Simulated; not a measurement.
Consider MoWS4.

```
CELL_PARAMETERS angstrom
3.18697 0.00000 0.00000
-1.59348 2.75999 0.00000
0.00000 0.00000 15.63296
ATOMIC_POSITIONS crystal
Mo 0.00000 0.00000 0.50000
W 0.00000 0.00000 0.00000
S 0.33333 0.66667 0.10051
S 0.33333 0.66667 0.59992
S 0.33333 0.66667 0.40008
S 0.33333 0.66667 0.89949
```

Space group P-6m2; a structure generated by program, which may or may not match a known phase; computed without spin polarisation.

All numbers below come from DFT PBE, scalar-relativistic, plane waves, PAW.

What will maps of the valence pseudo-density and electron localisation function show?

Answer. Mo–S (2.41 Å): ρ at the midpoint is about 0.6 e/Å³; the ELF peaks at about 0.85 in the valence shell of S, 0.8 Å from its nucleus, and is about 0.45 at the midpoint.
W–S (2.42 Å): the density is about 0.62 e/Å³ at the midpoint; the ELF peaks at about 0.85 in the valence shell of S, 0.8 Å from its nucleus, and is about 0.50 at the midpoint.

Metal or insulator at this level of theory?

Answer. It is gapped, with a Kohn–Sham gap of 1.4 eV at the computed k-points (the band edges may lie off the mesh, which would make the gap smaller).

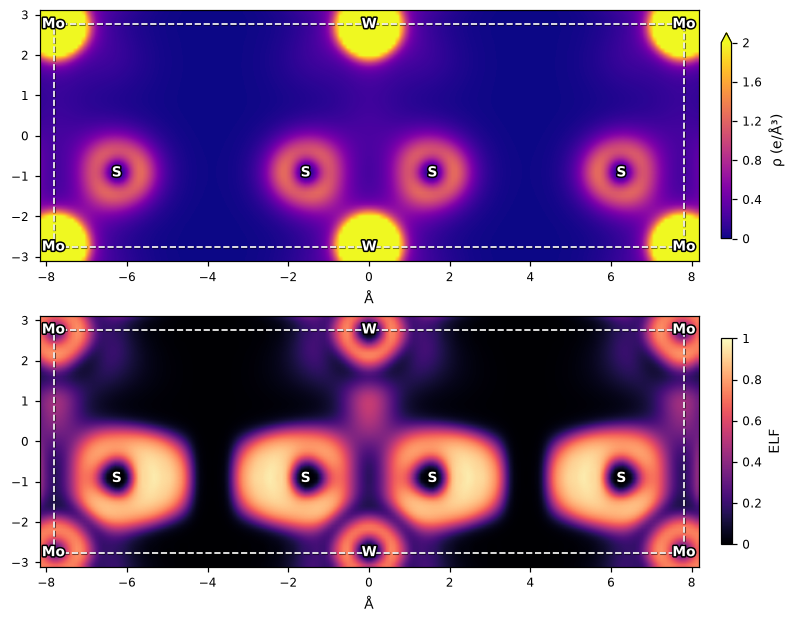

Computed valence pseudo-density and electron localisation function on the (110) plane of the conventional cell, in this order. 

Core electrons are frozen (PAW), and the valence fields are smoothed inside the atomic spheres.

The PBE cell relaxation behind this (6 atoms in its input) took 19 s on one thread of Intel Xeon 6975P-C (Granite Rapids), with a peak memory of 0.52 GiB. Command: `dft run input.yaml --threads 1 --pin off --max-ram 2560MiB --backend cpu --events-out ev --progress --plain --runs-dir out`. The host was shared, and the program was a development build.
